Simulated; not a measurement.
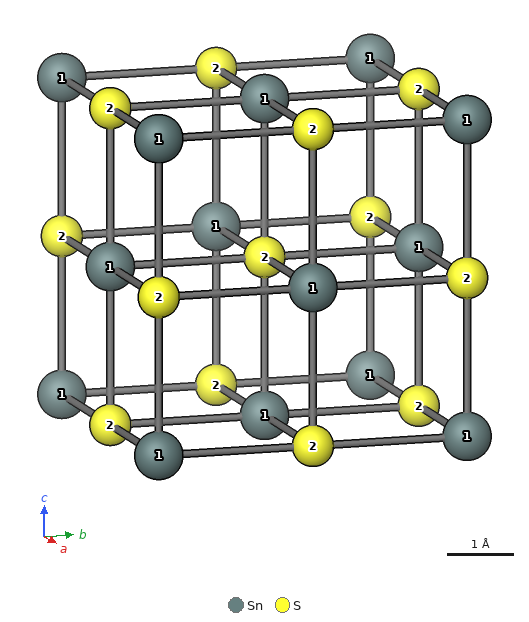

The structure as given in the input (ball-and-stick view of the cell 4 times as large as that of the calculation, set on its symmetry axes, seen slightly off an axis; atoms are numbered from 1 in the order of the input). Near neighbours in the crystal (not all of them lie inside the picture): Sn has 6 S at 2.48 Å; S has 6 Sn at 2.48 Å.

Geometry relaxation of SnS (part 1 of 2)

- system: SnS (Fm-3m, 2 atoms in the cell)
- method: DFT, PBE, PAW with the program's default frozen-core files, scalar-relativistic, no spin polarisation

The structure was built on a prototype by a generator; it need not be a known phase. It belongs to a series of runs on one base structure; here: cell relaxed at zero pressure. Figures and captions count atoms from 1; the log counts them from 0 in places.

## Output
```
Engine: dft, aarch64-unknown-linux-gnu
Pseudopotentials: kind: paw
Pseudopotential: Sn, paw, valence charge 14, recommended cutoff 420 eV (normal), Sn.paw
Pseudopotential: S, paw, valence charge 6, recommended cutoff 420 eV (normal), S.paw
Functional definition: PBE
  parameter kappa = 0.804
  parameter beta = 0.06672455060314922
  exchange = pbe_x(kappa = kappa, mu = beta*pi^2/3)
  correlation = pbe_c(beta = beta)
Crystal: 2 atoms, lattice volume = 30.544 Å³
Basis set: ecut = 420 eV, 609 PW (Γ), exchange–correlation on 48×48×48 points (8 copies of the dense FFT grid, shifted against one another)
Bands: 14, of which v1, the nominal top of the filled ones, is band 10 counted from 1 (9 counted from 0)
Symmetry: 48 space group operations
Space group: Fm-3m (ITA 225), of the structure as read, at distance tolerance 3.1e-5 Å
k-points: 104 of 2744
Non-local potential: Sn, projectors of the file, l = 0: 2, l = 1: 2, l = 2: 2, l = 3: 2
Non-local potential: S, projectors of the file, l = 0: 2, l = 1: 2, l = 2: 2
PAW form: soft (Blöchl's): semilocal exchange-correlation on the pseudo side does not see the compensation charge
PAW one-centre angular grid: Sn, 590 points (default); XC on 64 Gauss nodes
PAW one-centre angular grid: S, 110 points (default); XC on 64 Gauss nodes
Initial density: superposition of atomic densities (neutral atoms: chi_scale 0, normalization atom), corrected by the library's trained network
Initial wavefunctions: pseudopotential atomic-orbital guess
Functional: x = pbe(κ = 0.804, μ = 0.2195149727645171), c = pbe(β = 0.06672455060314922)
SCF iter   1: F=—  HF=-6924.254444 eV  |F-HF|=—  |Δ(HF+E_count)|=         —  Δρ=3.18e-3  dr2=3.01e-3  ethr=1.77e-3  ⟨swp⟩=5.8  Hψ=8880  notcnv=0
preconditioner: auto → Kerker (q_TF=auto, 2.542 Å⁻¹)  [metal: Δε(μ)=0.124 eV  Ē_g=19.509 eV  σ=0.080 eV  W_gap=0.37  n_scr=14 (ndim 8)  ℏωp=30.0 eV  f_vac=0.000  D(μ)=0.56/eV (n_scr^D=0)]
SCF iter   2: F=—  HF=-6924.251458 eV  |F-HF|=—  |Δ(HF+E_count)|=   2.99e-3  Δρ=1.44e-3  dr2=7.72e-4  ethr=1.50e-5  ⟨swp⟩=2.4  Hψ=3153  notcnv=0
SCF iter   3: F=—  HF=-6924.251435 eV  |F-HF|=—  |Δ(HF+E_count)|=   2.29e-5  Δρ=4.38e-4  dr2=4.20e-5  ethr=3.86e-6  ⟨swp⟩=2.9  Hψ=2484  notcnv=0
SCF iter   4: F=—  HF=-6924.251424 eV  |F-HF|=—  |Δ(HF+E_count)|=   1.17e-5  Δρ=1.66e-4  dr2=3.59e-6  ethr=2.10e-7  ⟨swp⟩=2.8  Hψ=2533  notcnv=0
SCF iter   5: F=—  HF=-6924.251422 eV  |F-HF|=—  |Δ(HF+E_count)|=   1.76e-6  Δρ=2.45e-5  dr2=1.38e-7  ethr=1.80e-8  ⟨swp⟩=2.0  Hψ=2488  notcnv=0
SCF iter   6: F=-6924.251422 eV  HF=-6924.251422 eV  |F-HF|=1.39e-8  |Δ(HF+E_count)|=   1.11e-8  Δρ=7.48e-6  dr2=1.46e-8  ethr=5.00e-10  ⟨swp⟩=4.2  Hψ=4503  notcnv=0
SCF 1 converged in 6 iterations: F = -6924.251422 eV  dr2 = 1.46e-8
  greatest PAW one-centre occupation: 0.993 electrons in one spin orbital (limit 2), on the Sn atom at site 0 (counted from 0), in its partial waves of l = 2
relax step   1: F+E_penalty+E_count = -6924.25142195 eV  Δ(F+E_penalty+E_count) = +0.000e0 eV  max|allowed force component| = 3.879e-30 eV/Å  Δτ_max = 0.0000 Å  P = +70.917 GPa  Ω = 30.544 Å³  (6 SCF iters, dr2 threshold 1.00e-7 eV, accepted)
Crystal: 2 atoms, lattice volume = 35.232 Å³
Basis set: ecut = 420 eV, 701 PW (Γ), exchange–correlation on 48×48×48 points (8 copies of the dense FFT grid, shifted against one another)
Initial density: handed on by an earlier stage of this run
Initial wavefunctions: those handed on with the density
iter 1 solved again at ethr=4.64e-5 eV; its pass at ethr=3.10e-3 eV (dr2=9.29e-3 eV) is discarded
SCF iter   1: F=—  HF=-6925.792850 eV  |F-HF|=—  |Δ(HF+E_count)|=         —  Δρ=5.74e-3  dr2=9.33e-3  ethr=4.64e-5  ⟨swp⟩=1.2  Hψ=11222  notcnv=0
preconditioner: auto → Kerker (q_TF=auto, 2.483 Å⁻¹)  [metal: Δε(μ)=0.039 eV  Ē_g=18.847 eV  σ=0.080 eV  W_gap=0.12  n_scr=14 (ndim 8)  ℏωp=28.0 eV  f_vac=0.000  D(μ)=0.35/eV (n_scr^D=0)]
SCF iter   2: F=—  HF=-6925.793549 eV  |F-HF|=—  |Δ(HF+E_count)|=   6.99e-4  Δρ=3.63e-3  dr2=3.67e-3  ethr=4.64e-5  ⟨swp⟩=1.0  Hψ=1456  notcnv=0
SCF iter   3: F=—  HF=-6925.794424 eV  |F-HF|=—  |Δ(HF+E_count)|=   8.75e-4  Δρ=6.71e-4  dr2=1.77e-4  ethr=1.84e-5  ⟨swp⟩=2.1  Hψ=1856  notcnv=0
SCF iter   4: F=—  HF=-6925.794495 eV  |F-HF|=—  |Δ(HF+E_count)|=   7.13e-5  Δρ=1.64e-4  dr2=1.01e-5  ethr=8.85e-7  ⟨swp⟩=2.3  Hψ=1913  notcnv=0
SCF iter   5: F=—  HF=-6925.794501 eV  |F-HF|=—  |Δ(HF+E_count)|=   5.59e-6  Δρ=3.76e-5  dr2=2.39e-7  ethr=5.04e-8  ⟨swp⟩=2.4  Hψ=2366  notcnv=0
SCF iter   6: F=-6925.794501 eV  HF=-6925.794501 eV  |F-HF|=1.17e-9  |Δ(HF+E_count)|=   1.29e-7  Δρ=8.05e-6  dr2=1.64e-8  ethr=1.00e-9  ⟨swp⟩=4.2  Hψ=4490  notcnv=0
SCF 2 converged in 6 iterations: F = -6925.794501 eV  dr2 = 1.64e-8
relax step   2: F+E_penalty+E_count = -6925.79450072 eV  Δ(F+E_penalty+E_count) = -1.543e0 eV  max|allowed force component| = 1.479e-30 eV/Å  Δτ_max = 0.0000 Å  P = +37.730 GPa  Ω = 35.232 Å³  energy of the carried Pulay correction = -3.196e-3 eV  (6 SCF iters, dr2 threshold 2.00e-7 eV, accepted)
Crystal: 2 atoms, lattice volume = 40.377 Å³
Basis set: ecut = 420 eV, 749 PW (Γ), exchange–correlation on 48×48×48 points (8 copies of the dense FFT grid, shifted against one another)
iter 1 solved again at ethr=2.75e-5 eV; its pass at ethr=3.10e-3 eV (dr2=5.50e-3 eV) is discarded
SCF iter   1: F=—  HF=-6926.644922 eV  |F-HF|=—  |Δ(HF+E_count)|=         —  Δρ=4.12e-3  dr2=5.42e-3  ethr=2.75e-5  ⟨swp⟩=1.1  Hψ=11275  notcnv=0
preconditioner: auto → Kerker (q_TF=auto, 2.427 Å⁻¹)  [metal: Δε(μ)=0.122 eV  Ē_g=18.236 eV  σ=0.080 eV  W_gap=0.36  n_scr=14 (ndim 8)  ℏωp=26.1 eV  f_vac=0.000  D(μ)=0.21/eV (n_scr^D=0)]
SCF iter   2: F=—  HF=-6926.646120 eV  |F-HF|=—  |Δ(HF+E_count)|=   1.20e-3  Δρ=2.71e-3  dr2=2.73e-3  ethr=2.71e-5  ⟨swp⟩=1.0  Hψ=1456  notcnv=0
SCF iter   3: F=—  HF=-6926.646998 eV  |F-HF|=—  |Δ(HF+E_count)|=   8.78e-4  Δρ=4.70e-4  dr2=1.17e-4  ethr=1.37e-5  ⟨swp⟩=1.9  Hψ=1696  notcnv=0
SCF iter   4: F=—  HF=-6926.647116 eV  |F-HF|=—  |Δ(HF+E_count)|=   1.18e-4  Δρ=1.08e-4  dr2=2.82e-6  ethr=5.83e-7  ⟨swp⟩=2.6  Hψ=2414  notcnv=0
SCF iter   5: F=-6926.647120 eV  HF=-6926.647120 eV  |F-HF|=2.43e-7  |Δ(HF+E_count)|=   4.20e-6  Δρ=2.48e-5  dr2=1.67e-7  ethr=1.00e-9  ⟨swp⟩=3.1  Hψ=6005  notcnv=0
SCF 3 converged in 5 iterations: F = -6926.647120 eV  dr2 = 1.67e-7
relax step   3: F+E_penalty+E_count = -6926.64712002 eV  Δ(F+E_penalty+E_count) = -8.526e-1 eV  max|allowed force component| = 1.052e-30 eV/Å  Δτ_max = 0.0000 Å  P = +17.505 GPa  Ω = 40.377 Å³  energy of the carried Pulay correction = -6.221e-3 eV  (5 SCF iters, dr2 threshold 2.00e-7 eV, accepted)
Crystal: 2 atoms, lattice volume = 46.000 Å³
Basis set: ecut = 420 eV, 893 PW (Γ), exchange–correlation on 48×48×48 points (8 copies of the dense FFT grid, shifted against one another)
iter 1 solved again at ethr=3.68e-5 eV; its pass at ethr=3.10e-3 eV (dr2=7.37e-3 eV) is discarded
SCF iter   1: F=—  HF=-6927.015340 eV  |F-HF|=—  |Δ(HF+E_count)|=         —  Δρ=3.59e-3  dr2=7.22e-3  ethr=3.68e-5  ⟨swp⟩=1.1  Hψ=11189  notcnv=0
preconditioner: auto → Kerker (q_TF=auto, 2.375 Å⁻¹)  [metal: Δε(μ)=0.119 eV  Ē_g=17.745 eV  σ=0.080 eV  W_gap=0.36  n_scr=14 (ndim 8)  ℏωp=24.5 eV  f_vac=0.000  D(μ)=0.13/eV (n_scr^D=0)]
SCF iter   2: F=—  HF=-6927.015573 eV  |F-HF|=—  |Δ(HF+E_count)|=   2.33e-4  Δρ=2.31e-3  dr2=3.27e-3  ethr=3.61e-5  ⟨swp⟩=1.0  Hψ=1456  notcnv=0
SCF iter   3: F=—  HF=-6927.016014 eV  |F-HF|=—  |Δ(HF+E_count)|=   4.40e-4  Δρ=5.49e-4  dr2=2.42e-4  ethr=1.64e-5  ⟨swp⟩=2.2  Hψ=1719  notcnv=0
SCF iter   4: F=—  HF=-6927.016142 eV  |F-HF|=—  |Δ(HF+E_count)|=   1.28e-4  Δρ=1.78e-4  dr2=1.25e-5  ethr=1.21e-6  ⟨swp⟩=2.6  Hψ=2455  notcnv=0
SCF iter   5: F=—  HF=-6927.016276 eV  |F-HF|=—  |Δ(HF+E_count)|=   1.34e-4  Δρ=4.22e-5  dr2=8.81e-7  ethr=6.26e-8  ⟨swp⟩=2.0  Hψ=2490  notcnv=0
SCF iter   6: F=-6927.016278 eV  HF=-6927.016278 eV  |F-HF|=5.63e-8  |Δ(HF+E_count)|=   1.90e-6  Δρ=1.00e-5  dr2=3.55e-8  ethr=1.00e-9  ⟨swp⟩=4.9  Hψ=4863  notcnv=0
SCF 4 converged in 6 iterations: F = -6927.016278 eV  dr2 = 3.55e-8
relax step   4: F+E_penalty+E_count = -6927.01627836 eV  Δ(F+E_penalty+E_count) = -3.692e-1 eV  max|allowed force component| = 2.202e-30 eV/Å  Δτ_max = 0.0000 Å  P = +4.803 GPa  Ω = 46.000 Å³  energy of the carried Pulay correction = -9.072e-3 eV  (6 SCF iters, dr2 threshold 2.00e-7 eV, accepted)
Crystal: 2 atoms, lattice volume = 49.694 Å³
Basis set: ecut = 420 eV, 941 PW (Γ), exchange–correlation on 48×48×48 points (8 copies of the dense FFT grid, shifted against one another)
iter 1 solved again at ethr=1.99e-5 eV; its pass at ethr=3.10e-3 eV (dr2=3.98e-3 eV) is discarded
SCF iter   1: F=—  HF=-6927.057775 eV  |F-HF|=—  |Δ(HF+E_count)|=         —  Δρ=2.14e-3  dr2=3.48e-3  ethr=1.99e-5  ⟨swp⟩=2.3  Hψ=10974  notcnv=0
preconditioner: auto → none  [insulator: Δε(μ)=0.308 eV  Ē_g=17.509 eV  σ=0.080 eV  W_gap=0.75  n_scr=14 (ndim 8)  ℏωp=23.6 eV  f_vac=0.000  D(μ)=0.07/eV (n_scr^D=0)  ε∞_Penn≈2.8]
SCF iter   2: F=—  HF=-6927.057482 eV  |F-HF|=—  |Δ(HF+E_count)|=   2.94e-4  Δρ=1.05e-3  dr2=7.30e-4  ethr=1.74e-5  ⟨swp⟩=2.0  Hψ=2475  notcnv=0
SCF iter   3: F=—  HF=-6927.057565 eV  |F-HF|=—  |Δ(HF+E_count)|=   8.36e-5  Δρ=1.96e-4  dr2=2.20e-5  ethr=3.65e-6  ⟨swp⟩=1.9  Hψ=1645  notcnv=0
SCF iter   4: F=—  HF=-6927.057724 eV  |F-HF|=—  |Δ(HF+E_count)|=   1.59e-4  Δρ=2.70e-5  dr2=2.24e-7  ethr=1.10e-7  ⟨swp⟩=2.0  Hψ=2487  notcnv=0
iter 5 did not close the SCF: its close was put off for the readings that it lacked (scf_convergence_deferred on its scf_iter line)
SCF iter   5: F=-6927.057725 eV  HF=-6927.057725 eV  |F-HF|=7.38e-9  |Δ(HF+E_count)|=   4.07e-7  Δρ=4.28e-6  dr2=1.02e-8  ethr=1.12e-9  ⟨swp⟩=2.0  Hψ=2508  notcnv=0
SCF iter   6: F=-6927.057725 eV  HF=-6927.057725 eV  |F-HF|=1.50e-10  |Δ(HF+E_count)|=   1.58e-9  Δρ=6.04e-7  dr2=2.62e-10  ethr=5.12e-11  ⟨swp⟩=1.3  Hψ=4384  notcnv=0
SCF 5 converged in 6 iterations: F = -6927.057725 eV  dr2 = 2.62e-10
relax step   5: F+E_penalty+E_count = -6927.05772476 eV  Δ(F+E_penalty+E_count) = -4.145e-2 eV  max|allowed force component| = 1.528e-30 eV/Å  Δτ_max = 0.0000 Å  P = -0.820 GPa  Ω = 49.694 Å³  energy of the carried Pulay correction = -1.073e-2 eV  (6 SCF iters, dr2 threshold 2.00e-7 eV, accepted)
Crystal: 2 atoms, lattice volume = 49.080 Å³
iter 1 solved again at ethr=6.65e-7 eV; its pass at ethr=3.10e-3 eV (dr2=1.33e-4 eV) is discarded
SCF iter   1: F=—  HF=-6927.059395 eV  |F-HF|=—  |Δ(HF+E_count)|=         —  Δρ=3.44e-4  dr2=9.01e-5  ethr=6.65e-7  ⟨swp⟩=2.1  Hψ=9722  notcnv=0
preconditioner: auto → none  [insulator: Δε(μ)=0.283 eV  Ē_g=17.583 eV  σ=0.080 eV  W_gap=0.71  n_scr=14 (ndim 8)  ℏωp=23.7 eV  f_vac=0.000  D(μ)=0.08/eV (n_scr^D=0)  ε∞_Penn≈2.8]
SCF iter   2: F=—  HF=-6927.059534 eV  |F-HF|=—  |Δ(HF+E_count)|=   1.39e-4  Δρ=1.68e-4  dr2=1.83e-5  ethr=4.51e-7  ⟨swp⟩=2.0  Hψ=2485  notcnv=0
SCF iter   3: F=—  HF=-6927.059535 eV  |F-HF|=—  |Δ(HF+E_count)|=   1.05e-6  Δρ=3.35e-5  dr2=6.84e-7  ethr=9.17e-8  ⟨swp⟩=1.6  Hψ=1580  notcnv=0
iter 4 did not close the SCF: its close was put off for the readings that it lacked (scf_convergence_deferred on its scf_iter line)
SCF iter   4: F=-6927.059535 eV  HF=-6927.059535 eV  |F-HF|=8.39e-9  |Δ(HF+E_count)|=   1.06e-7  Δρ=4.61e-6  dr2=5.74e-9  ethr=3.42e-9  ⟨swp⟩=2.0  Hψ=2487  notcnv=0
iter 5 did not close the SCF: its close was put off for the readings that it lacked (scf_convergence_deferred on its scf_iter line)
SCF iter   5: F=-6927.059535 eV  HF=-6927.059535 eV  |F-HF|=5.18e-10  |Δ(HF+E_count)|=   1.15e-8  Δρ=7.65e-7  dr2=4.91e-10  ethr=2.87e-11  ⟨swp⟩=2.0  Hψ=2508  notcnv=0
SCF iter   6: F=-6927.059535 eV  HF=-6927.059535 eV  |F-HF|=1.46e-11  |Δ(HF+E_count)|=  2.36e-10  Δρ=1.47e-7  dr2=1.73e-11  ethr=2.46e-12  ⟨swp⟩=1.0  Hψ=4290  notcnv=0
SCF 6 converged in 6 iterations: F = -6927.059535 eV  dr2 = 1.73e-11
relax step   6: F+E_penalty+E_count = -6927.05953500 eV  Δ(F+E_penalty+E_count) = -1.810e-3 eV  max|allowed force component| = 1.545e-30 eV/Å  Δτ_max = 0.0000 Å  P = +0.019 GPa  Ω = 49.080 Å³  energy of the carried Pulay correction = -1.047e-2 eV  (6 SCF iters, dr2 threshold 2.00e-7 eV, accepted)
Basis set: ecut = 420 eV, 941 PW (Γ), exchange–correlation on 60×60×60 points (8 copies of the dense FFT grid, shifted against one another)
Initial wavefunctions: pseudopotential atomic-orbital guess (no wavefunctions were taken with the density)
iter 1 solved again at ethr=1.17e-6 eV; its pass at ethr=3.10e-3 eV (dr2=2.34e-4 eV) is discarded
SCF iter   1: F=—  HF=-6927.093387 eV  |F-HF|=—  |Δ(HF+E_count)|=         —  Δρ=9.96e-4  dr2=1.21e-4  ethr=1.17e-6  ⟨swp⟩=3.0  Hψ=11686  notcnv=0
preconditioner: auto → none  [insulator: Δε(μ)=0.280 eV  Ē_g=17.573 eV  σ=0.080 eV  W_gap=0.70  n_scr=14 (ndim 8)  ℏωp=23.7 eV  f_vac=0.000  D(μ)=0.08/eV (n_scr^D=0)  ε∞_Penn≈2.8]
SCF iter   2: F=—  HF=-6927.093411 eV  |F-HF|=—  |Δ(HF+E_count)|=   2.36e-5  Δρ=4.04e-4  dr2=1.48e-5  ethr=6.04e-7  ⟨swp⟩=2.0  Hψ=2372  notcnv=0
SCF iter   3: F=—  HF=-6927.093453 eV  |F-HF|=—  |Δ(HF+E_count)|=   4.20e-5  Δρ=1.24e-4  dr2=1.56e-6  ethr=7.38e-8  ⟨swp⟩=2.6  Hψ=2280  notcnv=0
SCF iter   4: F=—  HF=-6927.093456 eV  |F-HF|=—  |Δ(HF+E_count)|=   3.16e-6  Δρ=9.78e-6  dr2=4.62e-8  ethr=7.79e-9  ⟨swp⟩=2.1  Hψ=2022  notcnv=0
SCF iter   5: F=—  HF=-6927.093456 eV  |F-HF|=—  |Δ(HF+E_count)|=   1.54e-8  Δρ=6.04e-7  dr2=1.24e-10  ethr=2.31e-10  ⟨swp⟩=2.8  Hψ=2402  notcnv=0
SCF iter   6: F=-6927.093456 eV  HF=-6927.093456 eV  |F-HF|=4.55e-12  |Δ(HF+E_count)|=  1.04e-10  Δρ=8.50e-8  dr2=2.57e-12  ethr=1.00e-12  ⟨swp⟩=6.1  Hψ=6142  notcnv=0
SCF 7 converged in 6 iterations: F = -6927.093456 eV  dr2 = 2.57e-12
  greatest PAW one-centre occupation: 0.992 electrons in one spin orbital (limit 2), on the Sn atom at site 0 (counted from 0), in its partial waves of l = 2
relax step   7: F+E_penalty+E_count = -6927.09345588 eV  Δ(F+E_penalty+E_count) = -3.392e-2 eV  max|allowed force component| = 1.356e-30 eV/Å  Δτ_max = 0.0000 Å  P = +1.082 GPa  Ω = 49.080 Å³  stress off target by 1.08e0 GPa  SCF on the basis re-selected at this cell (its energy is not comparable with the rows above)  (6 SCF iters)
basis re-selected at this cell: Δ(F+E_penalty+E_count) = -3.392e-2 eV, ΔP = +1.063 GPa vs the last step (what re-selecting the basis moved, of the pressure what is left beyond the Pulay correction that the steps carried, after the strain that the cell walked since its last selection, with what the two solves' SCF thresholds leave and, on support functions, any second-order correction that the steps lacked; it is no measure of the basis error at this ecutwfc). The dense FFT grid was sized anew with the basis: this SCF ran on 30×30×30 points, the steps before it on 24×24×24, so part of this shift can come from that change (see relax.cell in the input reference). This SCF's stress stands 1.08e0 GPa from its target on what of the cell is left free (relax.cell.stress_tol is 5.00e-2 GPa) and its largest allowed force component is 1.36e-30 eV/Å (relax.f_tol is 5.00e-3 eV/Å): not within both, so this SCF does not close the relaxation
Crystal: 2 atoms, lattice volume = 49.850 Å³
iter 1 solved again at ethr=9.96e-7 eV; its pass at ethr=3.10e-3 eV (dr2=1.99e-4 eV) is discarded
```

The run behind this (2 atoms in its input) took 30 s on one thread of Arm Neoverse V1, with a peak memory of 0.37 GiB. Command: `dft run input.yaml --threads 1 --pin off --max-ram 3584MiB --backend cpu --events-out ev --progress --plain --runs-dir out`. The host was shared, and the program was a development build.
